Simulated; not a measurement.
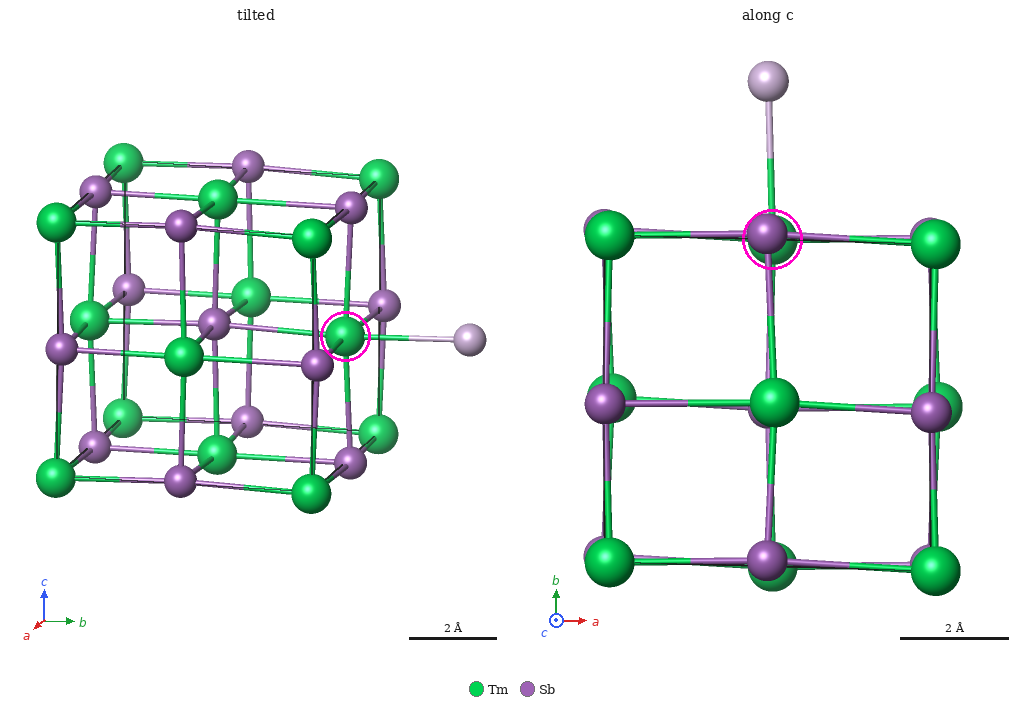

Figure: ball-and-stick view slightly off an axis and along the c axis. The edges of the drawn cell (a repeat of the simulation cell) are marked. The neighbours of the ringed atom that lie outside the box are added in fainter colours.

Unit-cell dimensions: a = 6.07 Å, b = 6.08 Å, c = 6.06 Å, α = 90.39°, β = 90.68°, γ = 91.52°.

Sticks join Sb–Tm up to 3.68 Å (cut-off distances).

Count the atoms and give the formula.

Answer. TmSb. The cell holds 4 Tm, 4 Sb, counting shared atoms by their share.

One atom is circled. What is it, and what surrounds it?

Answer. It is a thulium atom, bonded to six Sb in a distorted octahedral arrangement at about 2.9 to 3.1 Å.

What is Sb bonded to?

Answer. Six Tm in a distorted octahedral arrangement at about 2.9 to 3.2 Å.

In how many dimensions do the bonds extend?

Answer. The bonds build a three-dimensional framework.

Which higher symmetry does the arrangement come close to?

Answer. It is a distorted form of a face-centred cubic structure, space group Fm-3m (No. 225) within 0.45 Å: rock salt (NaCl type).

The geometry is that of a known structure type with the cell strained and the atoms shaken on purpose, without relaxation. It was the input of a calculation with the program.

At this level of theory the cell isn't at rest (compressed, at 5 GPa), so its distances can differ from those at equilibrium, the more so the softer the solid.

The run behind this (4 atoms in its input) needed 5.2 min (wall time) on one thread (processor not recorded). The program was a development build.
